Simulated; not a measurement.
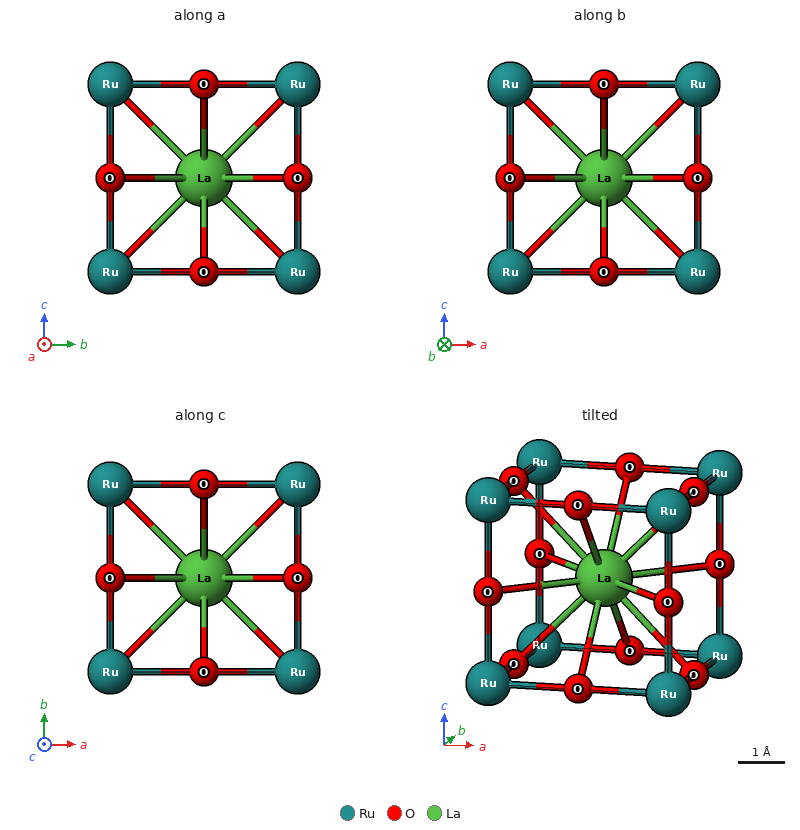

A ball-and-stick rendering, viewed along the a axis, along the b axis, along the c axis and slightly off an axis. The parallelepiped is the conventional unit cell.

Lattice parameters: a = 4.153 Å, b = 4.153 Å, c = 4.153 Å, α = 90.00°, β = 90.00°, γ = 90.00°.

**From the views, write a table of Wyckoff sites.**

Space group Pm-3m (No. 221).
| atom | site | x | y | z |
| --- | --- | --- | --- | --- |
| Ru | 1a | 0.0000 | 0.0000 | 0.0000 |
| O | 3d | 0.5000 | 0.0000 | 0.0000 |
| La | 1b | 0.5000 | 0.5000 | 0.5000 |

The geometry is that of a generated cell, made by putting these elements into a known structure type (the compound may or may not exist in this form), without relaxation. An electronic-structure calculation with the program was run on it.

At this level of theory the cell isn't at rest (stretched, at -16 GPa), so its distances can differ from those at equilibrium, the more so the softer the solid.

Cost: the run behind this (10 atoms in its input) took 4.8 min of wall time on 2 threads (processor not recorded). The program was a development build.
